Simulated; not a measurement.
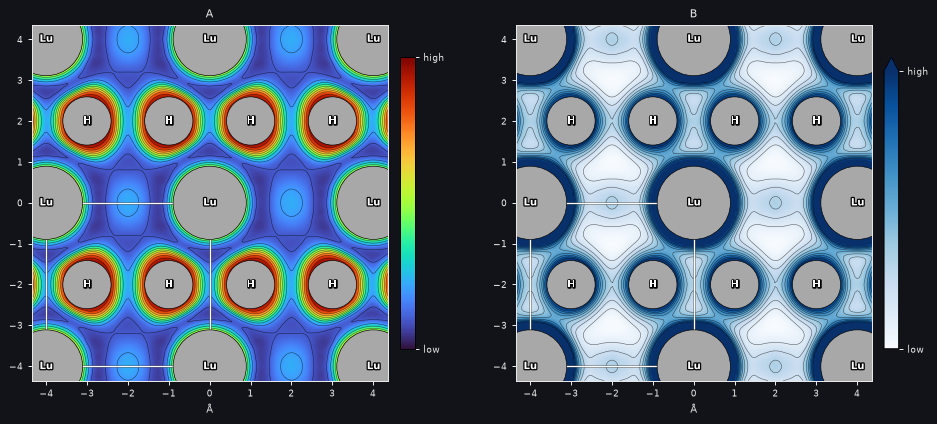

LuH₃: 2 fields on the (100) plane of the conventional cell, with unlabelled colour scales. Grey discs cover the atomic cores.

Space group Pm-3n; a generated structure, not necessarily the stable one.

Method: DFT PBE, scalar-relativistic, plane waves, PAW.

**Which field does each panel show? The fields are: electron localisation function and valence pseudo-density.**

Panel A: electron localisation function. Panel B: valence pseudo-density. From the grid: Lu–H (2.24 Å): the density is about 0.34 e/Å³ at the midpoint; the ELF climbs to about 1 towards the hydrogen: a hydride-like H with a filled shell, bound largely ionically.

Cost: the PBE single point behind this (8 atoms in its input) needed 42 s on one thread of AMD EPYC 9R45 (Zen 5), with a peak memory of 0.5 GiB. The host was shared, so the time is rough. The program was a development build.
